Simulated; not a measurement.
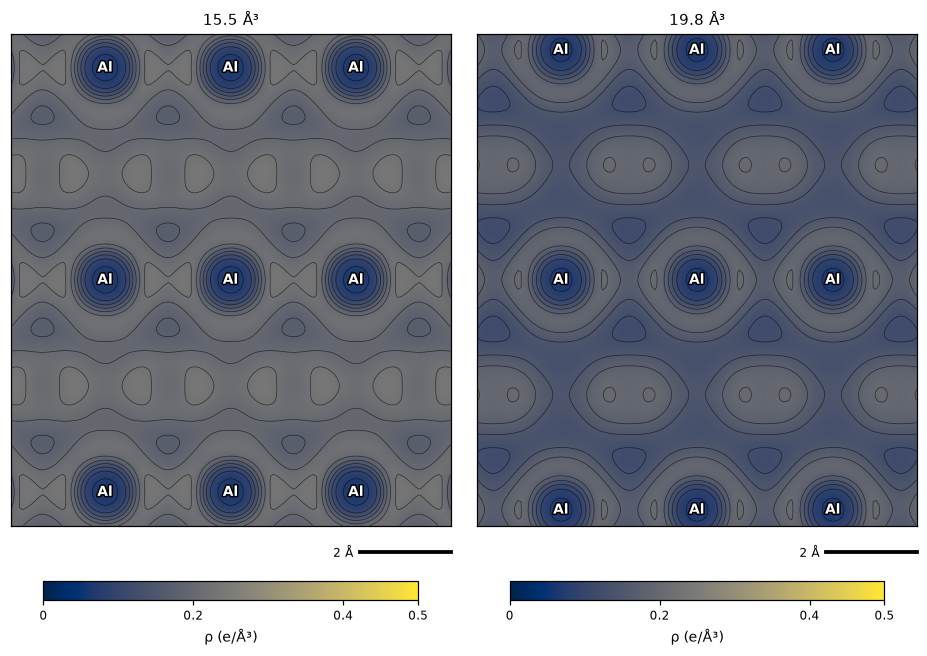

Al. The valence electron density of cells scaled evenly to different volumes (given per atom above each panel), on the (100) plane of each (indices in the axes of the cell below), at one length scale and on one colour scale.

A generated structure, not necessarily the stable one.

The calculation used DFT, BLYP, plane waves (420 eV) with PAW, scalar-relativistic.

The density is the valence pseudo-density of a PAW calculation; it isn't the true density close to the nuclei.

The largest cell:

```xyz
2
Lattice="2.9989 0.0000 0.0000 -1.4995 2.5972 0.0000 0.0000 0.0000 5.0725" Properties=species:S:1:pos:R:3 pbc="T T T"
Al    0.0000    1.7314    1.2681
Al    1.4995    0.8657    3.8044
```

| volume (Å³/atom) | Al–Al contact in the plane (Å) | ρ at its midpoint (e/Å³) | 
| --- | --- | --- |
| 15.52 | 2.767 | 0.226 | 
| 17.64 | 2.888 | ? | 
| 19.75 | 2.999 | 0.167 | 

What values belong in the row with question marks?

Over the known rows ln ρ falls by 1.30 per Å of Al–Al distance (the line through the two), which gives 0.193 e/Å³ at 2.888 Å; the calculation gives 0.193 e/Å³.

Run times: 3 timed runs behind this (inputs of 2 atoms) took 1.1 to 2.4 s of wall time each, on 2 threads of Intel Xeon Platinum 8259CL (Skylake/Cascade Lake). The hosts were shared, so the times are rough. The program was a development build.
